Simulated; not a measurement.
Consider K₂SnO₃.

```xyz
6
Lattice="3.5850 0.0000 0.0000 -1.7925 3.1047 0.0000 0.0000 0.0000 11.0688" Properties=species:S:1:pos:R:3 pbc="T T T"
K     0.0000    2.0698    7.7654
K     0.0000    0.0000    3.6489
Sn    0.0000    2.0698    0.1819
O     0.0000    0.0000   10.2271
O     0.0000    0.0000    5.9702
O     0.0000    2.0698    5.4129
```

Space group P3m1; a structure generated by program, which may or may not match a known phase.

Theory: DFT PBE, scalar-relativistic, plane waves, PAW.

Q: What can the converged valence pseudo-density and electron localisation function tell about the bonding?

A: Sn–O (2.31 Å): ρ at the midpoint is about 0.41 e/Å³; the ELF peaks at about 0.80 in the valence shell of O, 0.6 Å from its nucleus, and drops to about 0.20 between the two atoms: no shared electron pair shows on this line.
K–O (2.32 Å): ρ is about 0.3 e/Å³ halfway; the ELF peaks at about 0.90 in the valence shell of O, 0.6 Å from its nucleus, and drops to about 0.05 between the two atoms (no shared electron pair shows on this line).

Q: Does the calculation give a band gap?

A: It has no gap at the Fermi level in this calculation.

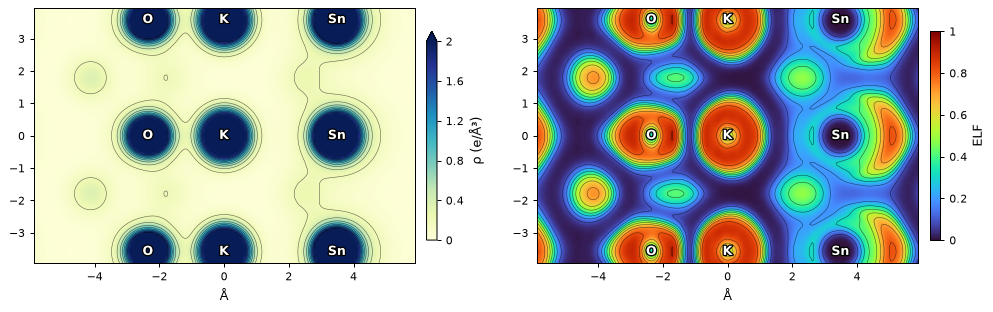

Computed valence pseudo-density and electron localisation function on the (11̄0) plane of the conventional cell, in this order. 

Run time: the PBE cell relaxation behind this (6 atoms in its input) took 6.6 min (wall time) on one thread of Intel Xeon at 2.7 GHz, with a peak memory of 0.54 GiB. Launch command: `dft run input.yaml --threads 1 --pin off --max-ram 2560MiB --backend cpu --events-out ev --progress --plain --runs-dir out`. The host was shared, so the time is rough. The program was a development build.
